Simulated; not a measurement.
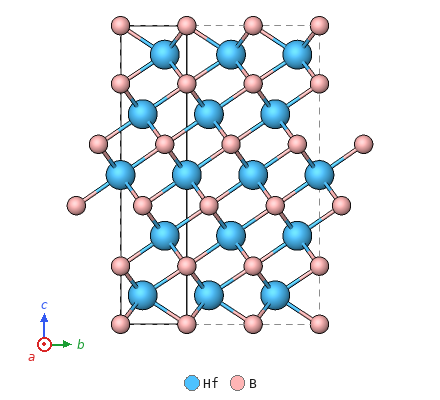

HfB (P-3m1, No. 164): the geometry relaxed with DFT PBE, scalar-relativistic, plane waves, PAW; the starting structure was generated, so it need not be a known form of this composition.

```cif
data_structure
_symmetry_space_group_name_H-M 'P-3m1'
_symmetry_Int_Tables_number 164
_cell_length_a 3.4698
_cell_length_b 3.4698
_cell_length_c 13.5371
_cell_angle_alpha 90.000
_cell_angle_beta 90.000
_cell_angle_gamma 120.000
_cell_volume 141.14
loop_
_atom_site_label
_atom_site_type_symbol
_atom_site_symmetry_multiplicity
_atom_site_Wyckoff_symbol
_atom_site_fract_x
_atom_site_fract_y
_atom_site_fract_z
_atom_site_occupancy
Hf1 Hf 2 d 0.33333 0.66667 0.90303 1
B1 B 1 a 0.00000 0.00000 0.00000 1
B2 B 2 c 0.00000 0.00000 0.19476 1
Hf2 Hf 2 d 0.33333 0.66667 0.29642 1
B3 B 2 d 0.66667 0.33333 0.39728 1
Hf3 Hf 1 b 0.00000 0.00000 0.50000 1
```

Q: What will an iDPC-like image along [100] show? Simulated as the projected potential of neutral atoms (B = 0.5 Å²) blurred by a 0.64 Å probe, the thin-sample limit of integrated differential phase contrast. The display is stretched by a gamma of 0.65; percentages refer to the linear signal.

A: The columns repeat on an oblique net of 3.00 × 13.54 Å with an angle of 90° (plane group p2). The brightest columns hold 1 Hf per repeat; in falling brightness follow 1 B (about 15 %). Brightness is counted from the darkest point of the image. The closest visible columns (Hf and B) are 1.65 Å apart in projection. Along the beam the structure repeats every 3.47 Å (by the cell; the image doesn't show it).

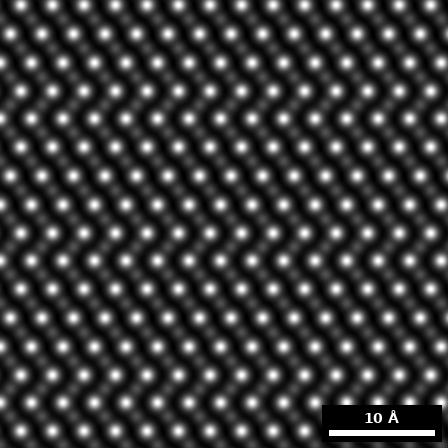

The simulated image.

The PBE cell relaxation behind this (10 atoms in its input) took 5.8 min (wall time) on one thread of Arm Neoverse V1, with a peak memory of 0.7 GiB. Launch command: `dft run input.yaml --threads 1 --pin off --max-ram 2560MiB --backend cpu --events-out ev --progress --plain --runs-dir out`. The host was shared with other jobs. The program was a development build.
